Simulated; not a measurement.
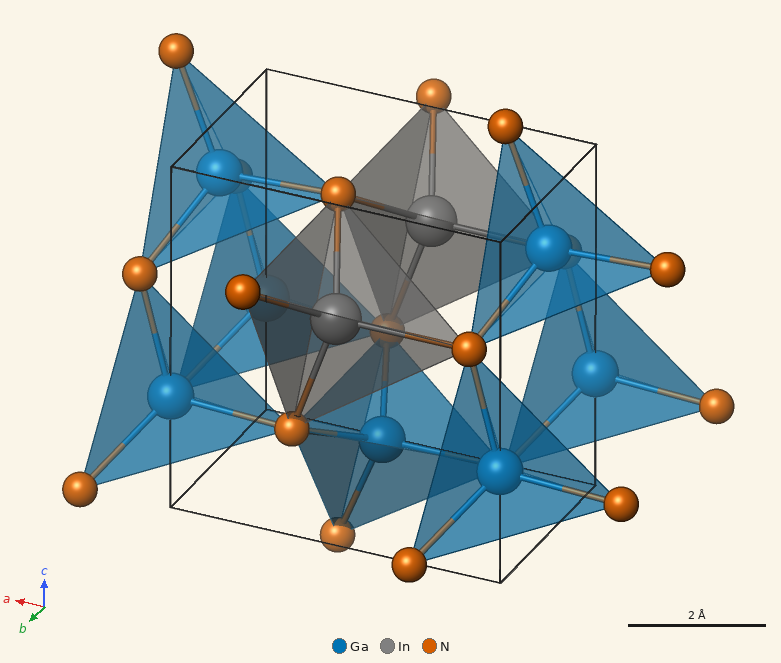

Crystal structure, polyhedral style, seen from a general direction. The parallelepiped is the conventional unit cell. Some atoms of the next cells are drawn as well.

InGa₃N₄, space group Pm (No. 6), a = 5.32 Å, b = 3.26 Å, c = 5.69 Å, α = 90.00°, β = 90.12°, γ = 90.00°.

Computed with difference of finished runs, DFT, HSE06, plane waves, PAW. Settings: plane-wave cutoff 420 eV.

**Does the calculation give a band gap?**

A semiconductor at this level, with a gap of 2.17 eV.

Its origin is a structure type filled with these elements by a generator (whether the compound takes this form wasn't checked). Earlier steps of the study, as a rule a relaxation of our own, may have changed the cell and positions, so they can lie some per cent off the listed ones. It was run through an electronic-structure code as a DFT input.
